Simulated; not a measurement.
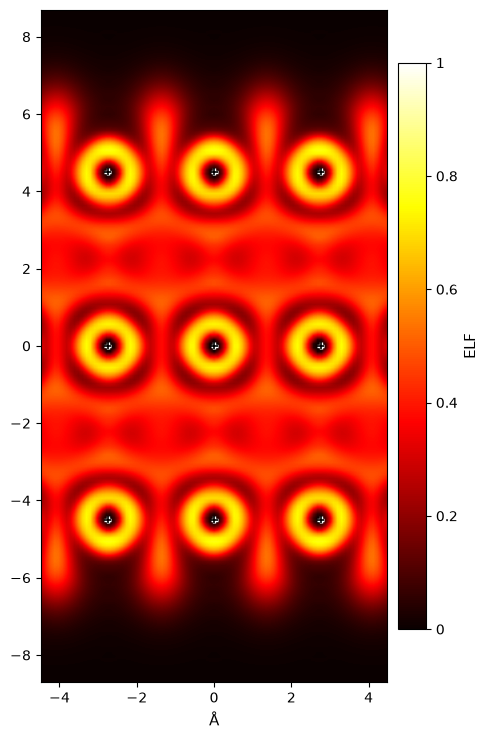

The electron localisation function on a plane through atoms (crosses mark nuclei in the plane).

These are results of DFT PBE, scalar-relativistic, plane waves, PAW, not measurements.

Candidates:
A. Ir (slab), a = 2.74 Å, b = 2.74 Å, c = 21.70 Å, α = 90.00°, β = 90.00°, γ = 120.00°. Changed on purpose from its base cell (repeats removed: 1); not relaxed (largest force 0.5 eV/Å); computed without spin polarisation.
B. W (slab), a = 2.76 Å, b = 2.76 Å, c = 24.00 Å, α = 90.00°, β = 90.00°, γ = 109.47°. Not relaxed (largest force component 0.6 eV/Å).
C. GdAg, a = 3.69 Å, b = 3.69 Å, c = 3.69 Å, α = 90.00°, β = 90.00°, γ = 90.00°. Space group Pm-3m; a generated structure, not necessarily the stable one; built by placing these elements on a known structure type; spin-polarised.

Which system is this?

Answer. Candidate B: W on the (100) plane of the calculation cell, a cut from vacuum to vacuum, which holds W. W–W (2.76 Å): the ELF is about 0.40 at the midpoint.

Time and hardware: 3 timed runs behind this (PBE single point; inputs of 2 to 5 atoms) took 13 to 26 s of wall time each, on 2 to 8 threads of Arm Neoverse N1 or Arm Neoverse V1. The hosts were shared, and the program was a development build.
